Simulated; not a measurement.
System: rocksalt MgSe, space group Fm-3m, 2 atoms in the primitive cell; at the first point, cubic a = 5.391 Å, relaxed at zero pressure beforehand. The cell is squeezed uniformly and kept in this structure, whether or not it stays the stable one. Level of theory: LDA, all-electron LAPW, no spin polarisation, no spin-orbit coupling, 13×13×13 k mesh.

> How will the gap change from 0 GPa to 405 GPa?

The gap first widens from 1.78 eV to 2.24 eV at 36 GPa, then narrows and closes on the mesh between 141 GPa and 280 GPa.

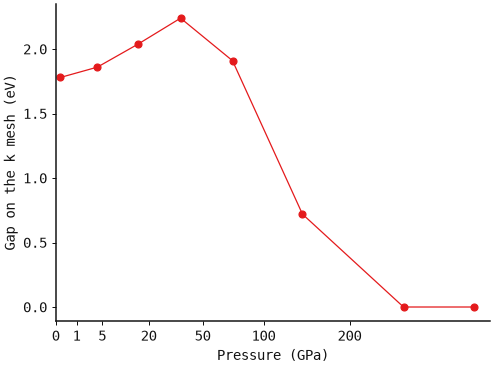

Smallest gap on the k mesh (the pressure axis goes as the square root).

```
pressure  gap (eV)  V/V0
   0 GPa      1.78  1.00
   4 GPa      1.86  0.95
  16 GPa      2.04  0.85
  36 GPa      2.24  0.75
  72 GPa      1.91  0.65
 141 GPa      0.72  0.55
 280 GPa      none  0.45
 405 GPa      none  0.40
```

Spin-orbit coupling is left out, which matters for Se. LDA, GGA and most meta-GGA functionals understate gaps. A mesh with an odd division misses points of the zone boundary, where band edges can lie.

Time and hardware: 8 timed runs behind this (inputs of 2 atoms) took 10 to 17 s of wall time each (median 13 s), on one thread of Arm Neoverse V2. Launch command: `dft run input.yaml --threads 1 --pin off --max-ram 2048MiB --backend cpu --events-out ev --progress --plain --runs-dir out`. The hosts were shared, so the times are rough. The program was a development build.
